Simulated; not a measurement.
# SiGe: what the fields show

```
Ge Si
1.0
     2.77233   -2.77233    0.00000
     2.77233    2.77233    0.00000
     0.00000    0.00000    5.28018
Ge Si
2 2
Cartesian
  0.0000 0.0000 0.0000
  2.7723 0.0000 2.6401
  1.3862 1.3862 1.3200
  1.3862 -1.3862 3.9601
```

Space group I-4m2; started from the zincblende prototype, which need not be the ambient phase; changed on purpose from its base cell (uniaxial z strain -4.8%); computed pressure about 7 GPa in this cell.

Theory: DFT, PBE, plane waves, PAW.

The density is the valence pseudo-density of a PAW calculation; it isn't the true density close to the nuclei.

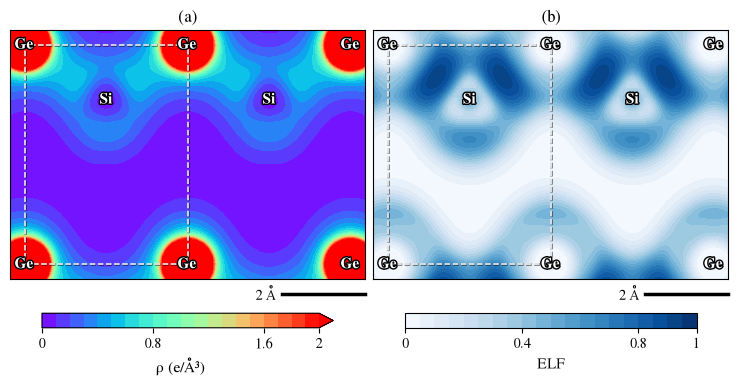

Figure 1. (a) valence electron density; (b) ELF on the (010) plane of the conventional cell.

Read the bonding off the picture.

Answer. The plane passes through Ge and Si nuclei. Si–Ge (2.36 Å): ρ is about 0.57 e/Å³ halfway; the ELF peaks at about 0.95 between the atoms; a shared electron pair. Between the atoms the lowest density in this plane is 0.02 e/Å³.

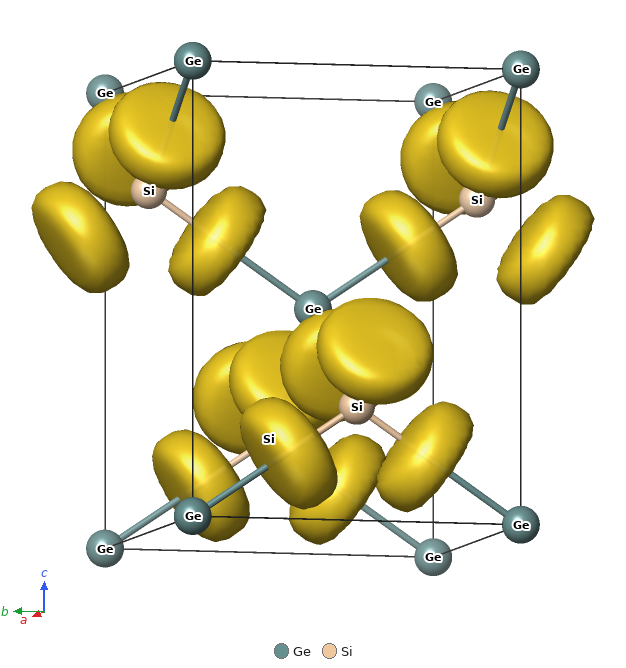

Figure 2. Isosurface of the ELF at 0.75 (yellow), seen at an oblique angle. Core shells and regions of very low density are left out. Sticks mark near contacts.

Where are the electrons localised?

Answer. At this value the surface marks out eight regions between bonded Ge–Si atoms (shared pairs), counted in one cell of 4 atoms. Regions shared between cells count once.

Cost: the PBE single point behind this (2 atoms in its input) needed 0.66 s of wall time on 4 threads (processor not recorded). Command: `dft run input.yaml --threads 4 --pin off --max-ram 3686MiB --backend cpu --events-out ev --progress --plain --runs-dir out`. The program was a development build.
